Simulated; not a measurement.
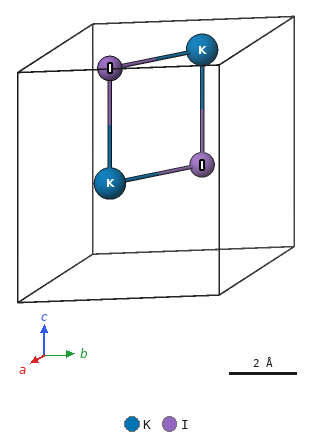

Lattice vibrations of solid KI (a generated structure), space group P6₃/mmc (No. 194), at the zone centre. A ball-and-stick model of the cell of the calculation, seen slightly off an axis.

Theory: DFT PBE, scalar-relativistic, plane waves, PAW.

Input file:
```yaml
crystal:
  lattice:
    - [6.0888820102, 0.0, 0.0]
    - [-3.0444410051, 5.2731265014, 0.0]
    - [0.0, 0.0, 7.1196570644]
  atoms:
    - { symbol: K, position: [0.3333333333, 0.6666666667, 0.936567465] }
    - { symbol: K, position: [0.6666666667, 0.3333333333, 0.436567465] }
    - { symbol: I, position: [0.3333333333, 0.6666666667, 0.436567465] }
    - { symbol: I, position: [0.6666666667, 0.3333333333, 0.936567465] }
basis:
  ecutwfc: 420
kpoints:
  mp_grid: { grid: [6, 6, 4] }
hamiltonian:
  xc: pbe
scf:
  occupations: { method: fixed }
output:
  eigenvalues: true
phonons:
  method: dfpt
  dielectric: true
  rigid_motions: translations
  eigenvectors: true
```

Launched with:
```bash
dft run input.yaml --threads 1 --pin off --max-ram 2048MiB --backend cpu --events-out ev --progress --plain --runs-dir out
```

Frequencies are those without the non-analytic (LO–TO) term.

> List the optical modes.

The calculation's cell holds 4 atoms, so there are 9 optical modes, in 6 levels. The optical modes span 2E₂g + 2B₁g + A₂u + E₁u. No level is unstable.

| level | symmetry | frequency (cm⁻¹) | activity |
| --- | --- | --- | --- |
| 1 | E₂g | 31 | Raman-active |
| 2 | B₁g | 48 | silent |
| 3 | A₂u | 92 | infrared-active |
| 4 | E₁u | 94 | infrared-active |
| 5 | E₂g | 95 | Raman-active |
| 6 | B₁g | 100 | silent |

The modes drawn as arrows (one member of each degenerate set):

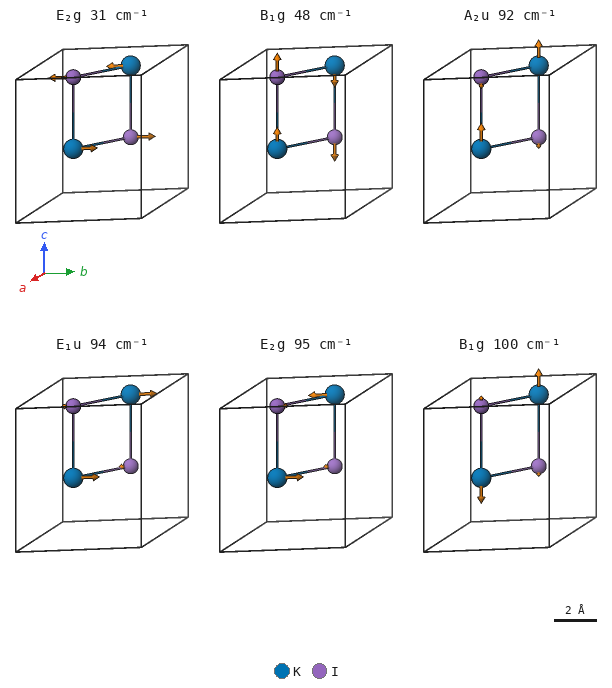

The PBE phonon run behind this took 3.1 min of wall time on one thread of Intel Xeon 6975P-C (Granite Rapids), with a peak memory of 1.7 GiB. The host was shared, so the time is rough. The program was a development build.
